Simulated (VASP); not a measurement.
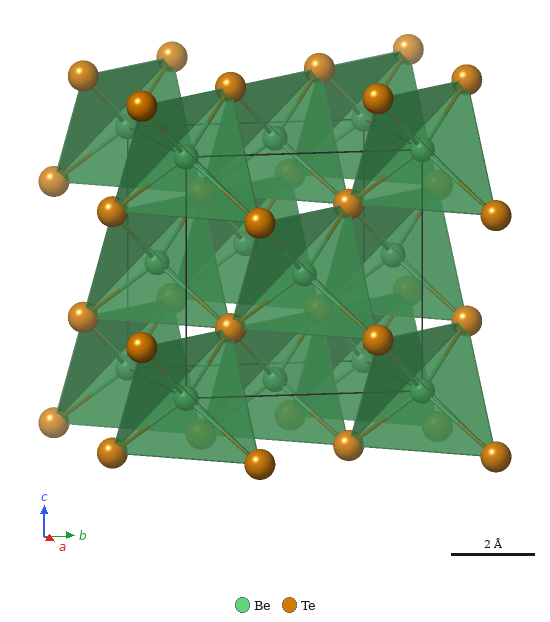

The structure (polyhedral view of the cell 4 times as large as that of the calculation, set on its symmetry axes, seen slightly off an axis; polyhedra are completed across the faces of the cell). An atom can appear more than once, as a periodic image.

**Run report: BeTe, band-structure calculation**

- system: BeTe (F-43m, 2 atoms in the cell)
- method: DFT, r2SCAN, plane waves, PAW (VASP 6.6.1)

The structure was built on a prototype by a generator. The geometry comes from this level: r2SCAN (a point of a series of strains). It belongs to a series of runs on one base structure; here: hydrostatic strain +4.0%.

## OSZICAR
```
N       E                     dE             d eps       ncg     rms          rms(c)
DAV:   1    -0.393746921022E+01   -0.39375E+01   -0.32354E+03   638   0.589E+02
DAV:   2    -0.304332428987E+02   -0.26496E+02   -0.25440E+02   805   0.904E+01
DAV:   3    -0.316666026330E+02   -0.12334E+01   -0.12312E+01   848   0.213E+01
DAV:   4    -0.316782168105E+02   -0.11614E-01   -0.11613E-01   790   0.238E+00
DAV:   5    -0.316783916213E+02   -0.17481E-03   -0.17481E-03   813   0.280E-01    0.381E+00
DAV:   6    -0.305637741190E+02    0.11146E+01   -0.14152E-01   674   0.249E+00    0.281E+00
DAV:   7    -0.305832940964E+02   -0.19520E-01   -0.12107E-01   734   0.215E+00    0.443E-01
DAV:   8    -0.305810315665E+02    0.22625E-02   -0.61592E-03   757   0.432E-01    0.309E-01
DAV:   9    -0.305815902037E+02   -0.55864E-03   -0.79064E-04   738   0.206E-01    0.422E-02
DAV:  10    -0.305815846216E+02    0.55821E-05   -0.78095E-05   771   0.459E-02    0.272E-02
DAV:  11    -0.305815879788E+02   -0.33571E-05   -0.11968E-05   733   0.264E-02    0.137E-02
DAV:  12    -0.305815891129E+02   -0.11342E-05   -0.66755E-07   745   0.561E-03    0.134E-03
DAV:  13    -0.305815891976E+02   -0.84673E-07   -0.84837E-08   530   0.143E-03
   1 F= -.30581589E+02 E0= -.30581589E+02  d E =-.161689E-41
       N       E                     dE             ncg
DAV:   1     0.416332712756E+03   -0.16670E+04      154
DAV:   2     0.221720739984E+03   -0.19461E+03      194
DAV:   3     0.212467221779E+03   -0.92535E+01      214
DAV:   4     0.212381716446E+03   -0.85505E-01      195
DAV:   5     0.212380017529E+03   -0.16989E-02      200
DAV:   6     0.212379961577E+03   -0.55952E-04      203
DAV:   7     0.212379959283E+03   -0.22940E-05      197
DAV:   8     0.212379959182E+03   -0.10078E-06      197
DAV:   9     0.212379959178E+03   -0.39854E-08      155
```

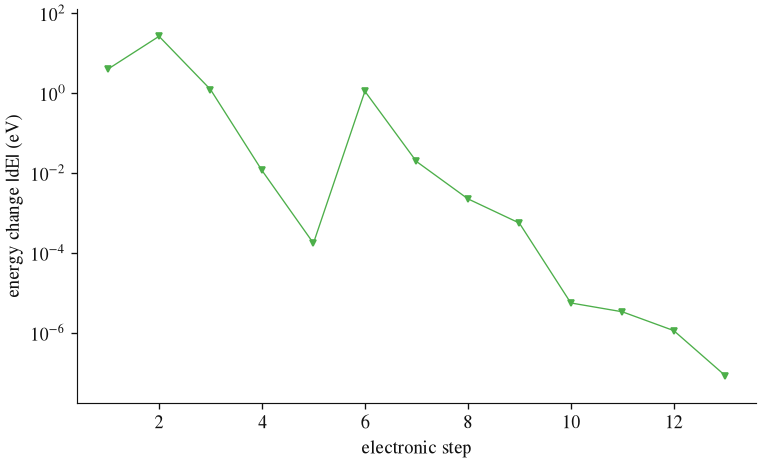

Convergence of the self-consistent field: energy change |dE| against the electronic step. It takes 13 electronic steps. The density is held fixed in the first few steps, and dE rises again when its update begins.

## Parts of OUTCAR
```
k-points           NKPTS =     29   k-points in BZ     NKDIM =     29   number of bands    NBANDS=     11

   NELECT =       8.0000    total number of electrons

   dimension x,y,z NGX =    32 NGY =   32 NGZ =   32
   dimension x,y,z NGXF=    64 NGYF=   64 NGZF=   64

  energy-cutoff  :      520.00
  volume of cell :       50.92
      direct lattice vectors                 reciprocal lattice vectors
     0.000000000  2.941768570  2.941768570    -0.169965784  0.169965784  0.169965784
     2.941768570  0.000000000  2.941768570     0.169965784 -0.169965784  0.169965784
     2.941768570  2.941768570  0.000000000     0.169965784  0.169965784 -0.169965784

 k-points in reciprocal lattice and weights: KPOINTS created by Atomic Simulation Env
   0.00000000  0.00000000  0.00000000       0.002
   0.12500000  0.00000000  0.00000000       0.016
   0.25000000  0.00000000  0.00000000       0.016
   0.37500000  0.00000000  0.00000000       0.016
   0.50000000  0.00000000  0.00000000       0.008
   0.12500000  0.12500000  0.00000000       0.012
   0.25000000  0.12500000  0.00000000       0.047
   0.37500000  0.12500000  0.00000000       0.047
   0.50000000  0.12500000  0.00000000       0.047
  -0.37500000  0.12500000  0.00000000       0.047
  -0.25000000  0.12500000  0.00000000       0.047
  -0.12500000  0.12500000  0.00000000       0.023
   0.25000000  0.25000000  0.00000000       0.012
   0.37500000  0.25000000  0.00000000       0.047
   0.50000000  0.25000000  0.00000000       0.047
  -0.37500000  0.25000000  0.00000000       0.047
  -0.25000000  0.25000000  0.00000000       0.023
   0.37500000  0.37500000  0.00000000       0.012
   0.50000000  0.37500000  0.00000000       0.047
  -0.37500000  0.37500000  0.00000000       0.023
   0.50000000  0.50000000  0.00000000       0.006
   0.37500000  0.25000000  0.12500000       0.047
   0.50000000  0.25000000  0.12500000       0.094
  -0.37500000  0.25000000  0.12500000       0.047
   0.50000000  0.37500000  0.12500000       0.047
  -0.37500000  0.37500000  0.12500000       0.094
  -0.25000000  0.37500000  0.12500000       0.047
  -0.37500000  0.50000000  0.12500000       0.023
  -0.25000000  0.50000000  0.25000000       0.012

 E-fermi :   3.6423

 k-point     1 :       0.0000    0.0000    0.0000
  band No.  band energies     occupation
      1      -8.4071      2.00000
      2       3.5496      2.00000
      3       3.5496      2.00000
      4       3.5496      2.00000
      5       7.0789      0.00000
      6       7.6695      0.00000
      7       7.6695      0.00000
      8       7.6695      0.00000
      9      12.3127      0.00000
     10      14.0386      0.00000
     11      14.0386      0.00000

 k-point     2 :       0.1250    0.0000    0.0000
  band No.  band energies     occupation
      1      -8.2781      2.00000
      2       2.3793      2.00000
      3       3.3617      2.00000
      4       3.3617      2.00000
      5       7.2671      0.00000
      6       7.9662      0.00000
      7       7.9662      0.00000
      8       8.5732      0.00000
      9      12.7731      0.00000
     10      13.2803      0.00000
     11      13.2803      0.00000

 k-point     3 :       0.2500    0.0000    0.0000
  band No.  band energies     occupation
      1      -7.9274      2.00000
      2       0.5659      2.00000
      3       2.9922      2.00000
      4       2.9922      2.00000
      5       7.0250      0.00000
      6       8.4582      0.00000
      7       8.4582      0.00000
      8      10.5181      0.00000
      9      13.0181      0.00000
     10      13.0181      0.00000
     11      13.1143      0.00000

 k-point     4 :       0.3750    0.0000    0.0000
  band No.  band energies     occupation
      1      -7.4968      2.00000
      2      -0.8504      2.00000
      3       2.6964      2.00000
      4       2.6964      2.00000
      5       6.8145      0.00000
      6       8.6225      0.00000
      7       8.6225      0.00000
      8      11.8611      0.00000
      9      13.4078      0.00000
     10      13.9741      0.00000
     11      13.9741      0.00000

 k-point     5 :       0.5000    0.0000    0.0000
  band No.  band energies     occupation
      1      -7.2818      2.00000
      2      -1.4053      2.00000
      3       2.5884      2.00000
      4       2.5884      2.00000
      5       6.7384      0.00000
      6       8.6122      0.00000
      7       8.6122      0.00000
      8      11.9695      0.00000
      9      14.6718      0.00000
     10      15.3085      0.00000
     11      15.3087      0.00000

 [... the levels of 23 k-points are left out ...]

 k-point    29 :      -0.2500    0.5000    0.2500
  band No.  band energies     occupation
      1      -6.8506      2.00000
      2      -0.6800      2.00000
      3       0.3916      2.00000
      4       0.8415      2.00000
      5       9.1375      0.00000
      6       9.4742      0.00000
      7       9.6453      0.00000
      8       9.6908      0.00000
      9      14.5472      0.00000
     10      15.1655      0.00000
     11      16.5728      0.00000

  Total       -1.7405202     -1.7405202     -1.7405202      0.0000000      0.0000000      0.0000000
  in kB      -54.7689144    -54.7689144    -54.7689144      0.0000000      0.0000000      0.0000000
  external PRESSURE =     -54.7689144 kB  Pullay stress =       0.0000000 kB

 POSITION                                       TOTAL-FORCE (eV/Angst)
 -----------------------------------------------------------------------------------
      0.00000      0.00000      0.00000         0.000000      0.000000      0.000000
      1.47088      1.47088      1.47088        -0.000000     -0.000000     -0.000000
 -----------------------------------------------------------------------------------
    total drift:                                0.000000      0.000000      0.000000

  FREE ENERGIE OF THE ION-ELECTRON SYSTEM (eV)
  ---------------------------------------------------
  free  energy   TOTEN  =       -30.5815891976 eV

  energy  without entropy=      -30.5815891976  energy(sigma->0) =      -30.58158920
```

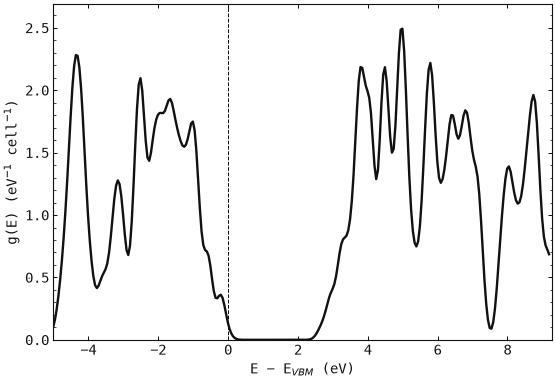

Density of states (the curve is built from the levels of the k mesh with Gaussians 0.3 eV wide, which also blur the band edges), with energies from the valence-band top. There is a gap of 2.62 eV on the k-point mesh. Small ripples come from the finite k-point mesh.

This output came from the following input.

## INCAR
```
ENCUT = 520.000000
SIGMA = 0.010000
EDIFF = 1.00e-07
ALGO = Normal
METAGGA = R2SCAN
PREC = Accurate
IBRION = -1
ISIF = 2
ISMEAR = 0
NBANDS = 11
NELM = 120
NSW = 0
LASPH = .TRUE.
LCHARG = .TRUE.
LELF = .TRUE.
LWAVE = .FALSE.
LREAL = .FALSE.
```

## KPOINTS
```
KPOINTS created by Atomic Simulation Environment
0
Gamma
8 8 8
0 0 0
```

## KPOINTS_OPT
```
special points
7
Reciprocal
0.0000000000 0.0000000000 0.0000000000 1
-0.5000000000 -0.5000000000 0.0000000000 1
-0.3750000000 -0.3750000000 0.2500000000 1
-0.3750000000 0.0000000000 0.3750000000 1
0.0000000000 0.0000000000 0.5000000000 1
-0.5000000000 -0.2500000000 0.2500000000 1
0.0000000000 0.5000000000 0.5000000000 1
```

## POSCAR
```
Be Te
 1.0000000000000000
     0.0000000000000000    2.9417685704999998    2.9417685704999998
     2.9417685704999998    0.0000000000000000    2.9417685704999998
     2.9417685704999998    2.9417685704999998    0.0000000000000000
 Be  Te
   1   1
Cartesian
  0.0000000000000000  0.0000000000000000  0.0000000000000000
  1.4708842852499999  1.4708842852499999  1.4708842852499999
```

Launch command:
```bash
mpirun -np 1 vasp_std
```

## Results in brief

- outcome: converged
- space group (tolerance 0.01 Å): F-43m (216)
- electrons treated: 8
- free energy: −30.5816 eV
- Fermi energy: 3.642 eV
- band gap: 2.62 eV
- pressure: −5.48 GPa
- largest force (length of the vector): under 0.001 eV/Å
- hardware: 1 CPU thread, shared host
- wall time: 37 s
- peak memory: 0.18 GiB

## Notes

Spin-orbit coupling is left out, which matters for Te. The cell is under a tension of 5.5 GPa at this level, so it is not at its volume of zero pressure.

Hardware: one MPI rank of Intel Xeon Platinum 8488C. The machine was shared with other jobs.
